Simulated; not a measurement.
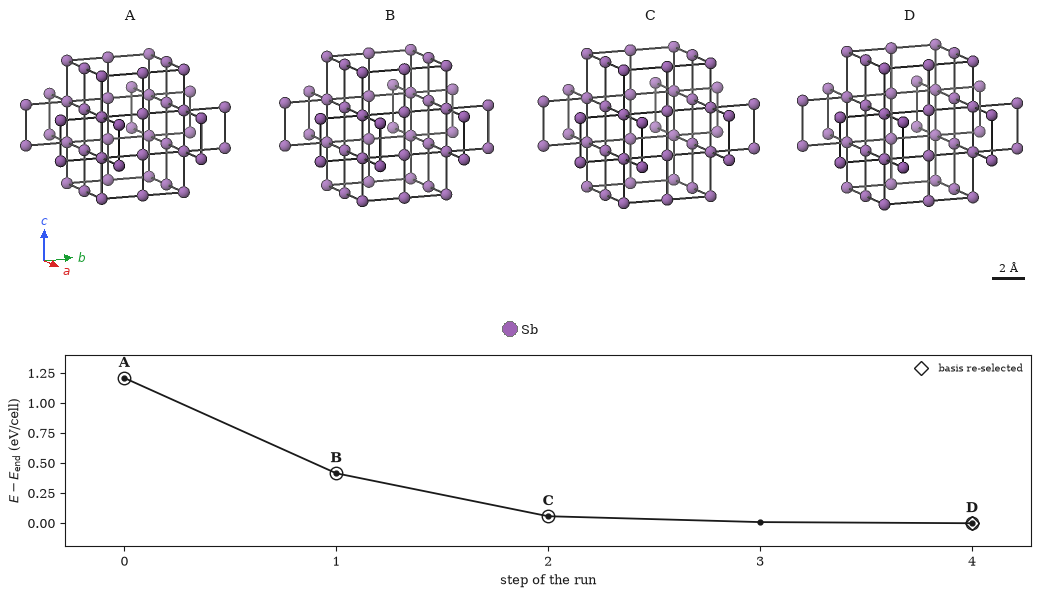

Frames of a relaxation of solid Sb (a generated structure, set up in P4/mmm) (coarse preliminary run), marked on the history of the run. A ball-and-stick model of the cell of the calculation, seen slightly off an axis.

These are results of an electronic-structure code, DFT PBE, scalar-relativistic, plane waves, PAW, not measurements. Set-up: plane-wave cutoff 420 eV; k-point mesh 4 × 4 × 6; occupations gaussian; smearing width 0.1 eV; no spin polarisation; cell and atoms relaxed; force threshold 0.04 eV/Å; at most 70 steps.

Q: Describe the path.

A: The energy falls by 1.209 eV per cell of the calculation in 3 accepted moves (4 points after the start). All forces vanish by symmetry, so only the cell relaxes. The pressure goes from 18.47 to 0.05 GPa. The SCF was repeated once at an unchanged geometry on a basis and grid sized afresh for the cell, which shifted the energy by 9.5 meV per cell of the calculation at most. The atoms keep their places relative to the cell (all moves are under 0.005 Å). The volume changes by +28.9 %, with a = b 5.721 → 6.169 Å (+7.8 %), c 2.673 → 2.962 Å (+10.8 %). Near-neighbour distances that change, for instance: Sb–Sb 2.673 → 2.962 Å, Sb–Sb 2.861 → 3.084 Å. The space group stays P4/mmm (No. 123). Cost: 15 s on 1 thread of Arm Neoverse V2, with other jobs on the host, peak memory 0.37 GiB. Energy changes below include the shifts from bases selected anew. From step 0 to 1: volume +9.3 %, energy −0.793 eV per cell of the calculation. From step 1 to 2: volume +11.1 %, energy −0.357 eV per cell of the calculation. From step 2 to 4: volume +6.1 %, energy −58.3 meV per cell of the calculation.

Limits of the set-up: the k-point mesh may be coarse for a cell with partly filled bands.
